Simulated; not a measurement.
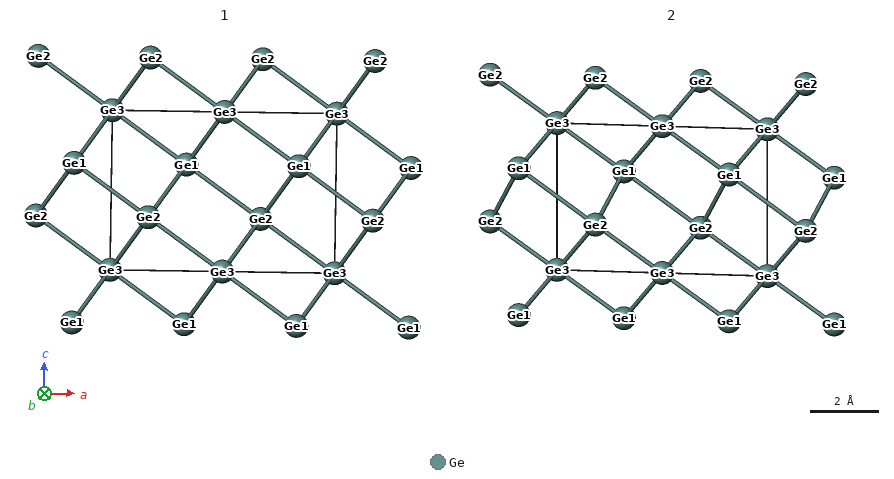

Two geometries of crystalline Ge (a generated structure, set up in C2/m) (coarse preliminary run), drawn at one scale. One is the start of a relaxation, the other its converged end. Style: ball-and-stick. Shown: the conventional cell (2 times the calculation's cell), along the b axis. Lengths and directions refer to the drawn axes.

These are results of DFT PBE, scalar-relativistic, plane waves, PAW, not measurements. Settings: plane-wave cutoff 420 eV; k-point mesh 6 × 6 × 4; occupations gaussian; smearing width 0.1 eV; no spin polarisation; cell and atoms relaxed; force threshold 0.04 eV/Å; at most 70 steps.

Which of the two is the end point?

Structure 1 is the relaxed one. The energy falls by 325 meV per atom in 6 accepted moves (8 points after the start). The largest force component goes from 0.64 to 0.0015 eV/Å. The pressure goes from 29.05 to −0.03 GPa. The SCF was repeated twice at an unchanged geometry on a basis and grid sized afresh for the cell, which shifted the energy by 4.3 meV per atom at most. The largest moves relative to the cell, 0.13 Å, are those of Ge1 and Ge2. Ge1 goes along [1 0 −1]. Cell: a 6.216 → 6.632 Å (+6.7 %), b 3.502 → 3.812 Å (+8.9 %), c 4.335 → 4.714 Å (+8.8 %), β 91.7° → 90.0°. Volume +26.4 %. Near-neighbour distances that change, for instance: Ge1–Ge3 2.436 → 2.712 Å, Ge1–Ge3 (another image) 2.477 → 2.706 Å, Ge1–Ge2 2.498 → 2.706 Å, Ge1–Ge2 (another image) 2.810 → 2.713 Å. Among the angles between lasting bonds that change: Ge2–Ge1–Ge3 171.4° → 180.0°, Ge2–Ge1–Ge2 84.2° → 89.8°, Ge2–Ge1–Ge3 95.5° → 90.2°. The space group, which depends on the tolerance, stays C2/m (No. 12). Cost: 60 s on 1 thread of AMD EPYC (Zen 3), on a shared host, peak memory 0.38 GiB.
